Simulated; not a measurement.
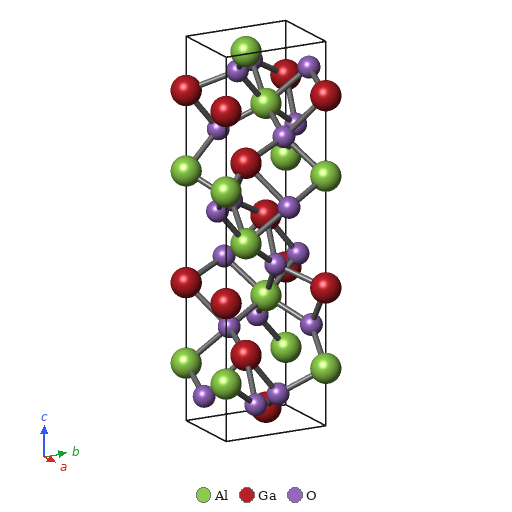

System: AlGaO₃, space group R3c (No. 161) (cell built by us, not taken from a database). The picture shows the conventional cell.

Starting cell:
```
Al Ga O
1.0
     2.46675    1.42418    4.44539
    -2.46675    1.42418    4.44539
     0.00000   -2.84835    4.44539
Al Ga O
2 2 6
Direct
  0.35052 0.35052 0.35052
  0.85052 0.85052 0.85052
  0.14115 0.14115 0.14115
  0.64115 0.64115 0.64115
  0.23345 0.56649 0.95838
  0.56649 0.95838 0.23345
  0.95838 0.23345 0.56649
  0.73345 0.45838 0.06649
  0.45838 0.06649 0.73345
  0.06649 0.73345 0.45838
```

How it was computed, with an electronic-structure code: infrared-active and silent optical phonons at the zone centre of an insulator with atoms at rest in the given cell, intensity summed over the level, zero macroscopic field, imaginary frequencies are negative, field response on a mesh refined by the program; PAW. Level: PBE, no spin polarisation.

```
    setting   value
wave cutoff  420 eV
     k mesh   6×6×6
occupations   fixed
   pressure   0 GPa
```

Describe the result: the infrared spectrum of the zone-centre phonons.

The strongest infrared line is at 506.6 cm⁻¹, followed by 454.5 (65 % of it), 367.5 (53 % of it) and 291.4 (33 % of it).

```tsv
frequency (cm⁻¹)	degeneracy	infrared ((D/Å)²/amu)
179.6	1	0
228.9	2	0.184
231.9	1	16.5
291.4	2	17.5
333.1	2	0.592
367.5	1	27.9
371.6	2	8.81
394.7	2	8.26
454.5	2	34.6
473.8	1	0
480.7	1	0
506.6	2	53
518.9	1	14.2
564.8	2	1.7
572.2	1	2.83
611.6	1	0
672.9	2	0.2
684.3	1	0
```

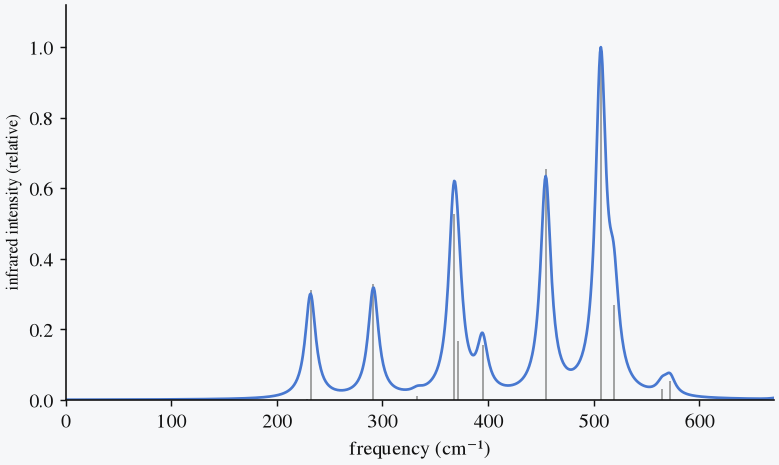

Lines are broadened by Lorentzians of 12 cm⁻¹ full width; the spectrum is scaled to its strongest line. These are zero-field (TO) frequencies; inactive modes don't show.

Cost: the PBE phonon run behind this needed 11 min (wall time) on one thread of Intel Xeon Platinum 8259CL (Skylake/Cascade Lake), with a peak memory of 1.9 GiB. Command: `dft run input.yaml --threads 1 --pin off --max-ram 2560MiB --backend cpu --events-out ev --progress --plain --runs-dir out`. The host was shared, so the time is rough. The program was a development build.
